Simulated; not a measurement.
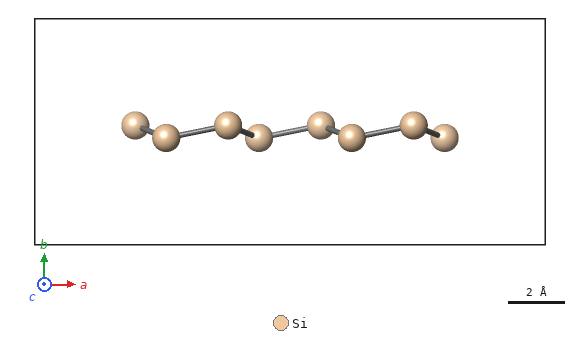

A wire of composition Si, before the relaxation. A ball-and-stick model of the 2 repeat of the cell, with the vacuum cut short, seen along the c axis.

Case: zigzag ribbon, 4 formula units a period.

These are results of an electronic-structure code, DFT PBE, scalar-relativistic, plane waves, PAW, not measurements.

Input file:
```yaml
crystal:
  lattice:
    - [20.2, 0.0, 0.0]
    - [0.0, 9.8, 0.0]
    - [0.0, 0.0, 3.8688112877]
  atoms:
    - { symbol: Si, position: [0.27884562, 0.4769415544, 0.0] }
    - { symbol: Si, position: [0.444711405, 0.4769415544, 0.5] }
    - { symbol: Si, position: [0.61057719, 0.4769415544, 0.0] }
    - { symbol: Si, position: [0.776442975, 0.4769415544, 0.5] }
    - { symbol: Si, position: [0.223557025, 0.5230584456, 0.5] }
    - { symbol: Si, position: [0.38942281, 0.5230584456, 0.0] }
    - { symbol: Si, position: [0.555288595, 0.5230584456, 0.5] }
    - { symbol: Si, position: [0.72115438, 0.5230584456, 0.0] }
basis:
  ecutwfc: 420
kpoints:
  mp_grid: { grid: [1, 1, 23] }
hamiltonian:
  xc: pbe
scf:
  occupations: { method: gaussian, width: 0.05 }
output:
  forces: true
  stress: true
  eigenvalues: true
  populations: true
  write_density: true
  write_potential: true
  elf: true
  volumetric_format: npy
relax:
  adjacent_minimum: "off"
  f_tol: 0.02
  max_steps: 45
  cell: { fix: [a, b, alpha, beta, gamma], stress_tol: 0.03 }
```

Launched with:
```bash
dft run input.yaml --threads 4 --pin off --max-ram 11264MiB --backend cpu --events-out ev --progress --plain --runs-dir out
```

Predict the outcome.

The largest moves relative to the centre of the atoms, 0.55 Å, are those of Si3 and Si6. Along the periodic axis the drawn cell goes c 7.738 → 7.667 Å (−0.9 %). Some distances before and after: Si1–Si5 2.279 → 2.310 Å, Si2–Si7 2.279 → 2.256 Å, Si2–Si6 2.279 → 2.272 Å. Bond angles that change, for instance: Si7–Si3–Si8 116.2° → 120.8°, Si8–Si4–Si8 116.2° → 112.1°, Si2–Si7–Si3 116.2° → 120.0°. Over 10 accepted moves (13 points after the start) the energy falls by 0.127 eV per cell of the calculation. The largest force component goes from 0.39 to 0.0095 eV/Å. The line search rejected the trial steps at points 5, 8 of the run, counted from 0. At 1 point the geometry stayed and the basis and grid were re-selected for the new cell (energy shift of 0.2 meV per cell of the calculation at most each time). Cost: 3.7 min on 4 threads of Intel(R) Xeon(R) Processor @ 2.50GHz (Skylake/Cascade Lake), on a shared host, peak memory 1.2 GiB.

The structure at the end:

```xyz
8
Lattice="20.2000 0.0000 0.0000 0.0000 9.8000 0.0000 0.0000 0.0000 3.8336" Properties=species:S:1:pos:R:3 pbc="T T T"
Si    5.5395    4.5540    3.8336
Si    8.9736    4.9597    1.9168
Si   12.3852    5.2187    3.8336
Si   15.5598    4.3214    1.9168
Si    4.6402    5.4786    1.9168
Si    7.8148    4.5813    3.8336
Si   11.2264    4.8403    1.9168
Si   14.6605    5.2460    3.8336
```

After the run, drawn alike:

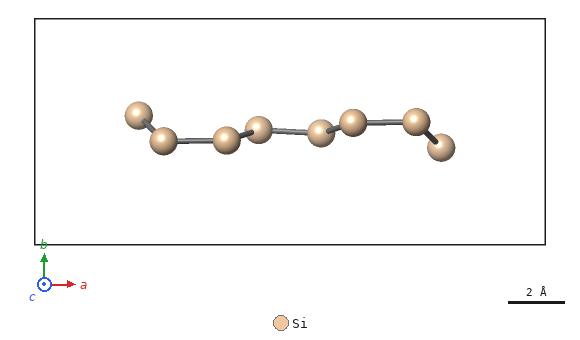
